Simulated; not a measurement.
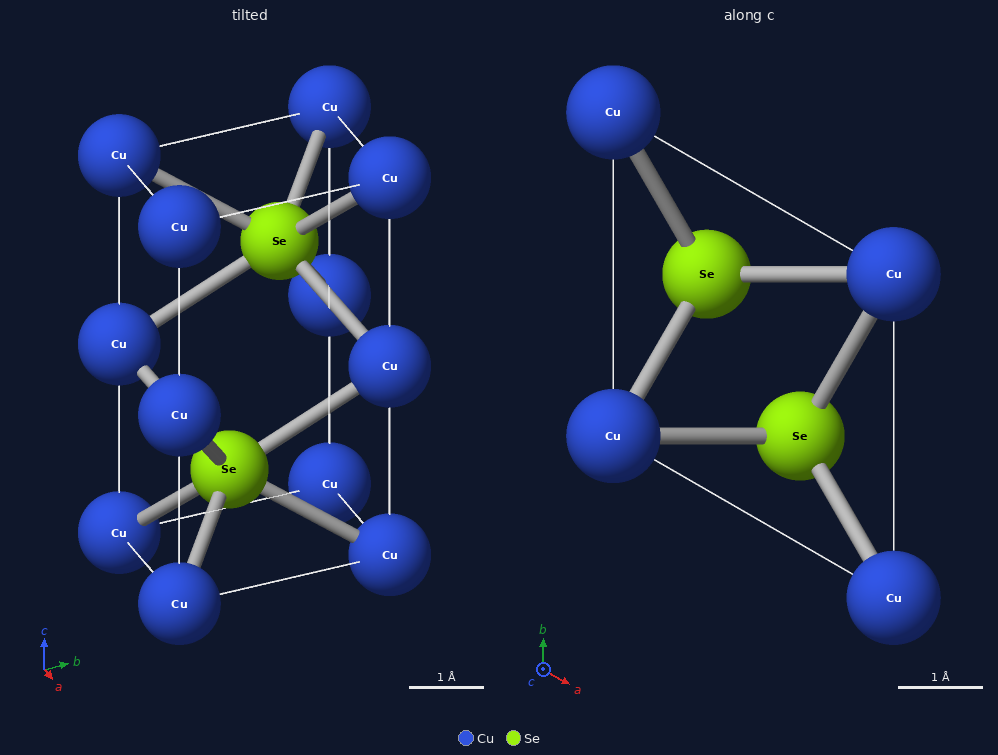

Crystal structure, ball-and-stick style, seen slightly off an axis and along the c axis. Atoms at the boundary of the conventional unit cell (the box) are drawn once for each face, edge or corner they touch. Cell: a = 3.87 Å, b = 3.87 Å, c = 5.31 Å, α = 90.00°, β = 90.00°, γ = 120.00°.

It goes back to a structure type filled with these elements by a generator (whether the compound takes this form wasn't checked). Earlier steps of the study may have refined or changed the cell and positions. A calculation with the program used it as input.

### Summary of the structure:

The material is CuSe. The structure has P6_3/mmc (No. 194) symmetry and a primitive hexagonal lattice. Prototype: nickel arsenide (NiAs) type. Content of the cell: 2 Cu, 2 Se (Z = 2). About every Cu there are six Se in a distorted octahedral arrangement at about 2.6 Å. The neighbours of Se are six Cu at about 2.6 Å. Not all metal-metal contacts are counted. The bonds build a three-dimensional framework.

Computational set-up: DFT PBE, scalar-relativistic, plane waves, PAW, a plane-wave cutoff of 420 eV, a 12×12×10 k-point grid, Gaussian smearing of 0.1 eV, no spin polarisation.

### What is the electronic character?

A metal: bands cross the Fermi level.

### Give the Bader charge of each element.

Cu +0.42 e; Se -0.42 e.

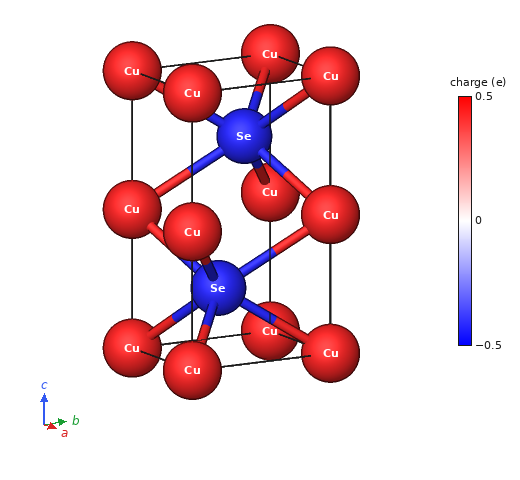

The atoms coloured by those charges. The run's cell of 4 atoms is drawn.

### Does the calculation find this structure at rest?

Yes. All forces vanish to within 0.01 eV/Å. The pressure is 0.0 GPa, close to zero.

Run time: the PBE single point behind this (4 atoms in its input) took 70 s on one thread of Arm Neoverse V1, with a peak memory of 0.61 GiB. The command was `dft run input.yaml --threads 1 --pin off --max-ram 3072MiB --backend cpu --events-out ev --progress --plain --runs-dir out`. The host was shared, so the time is rough. The program was a development build.
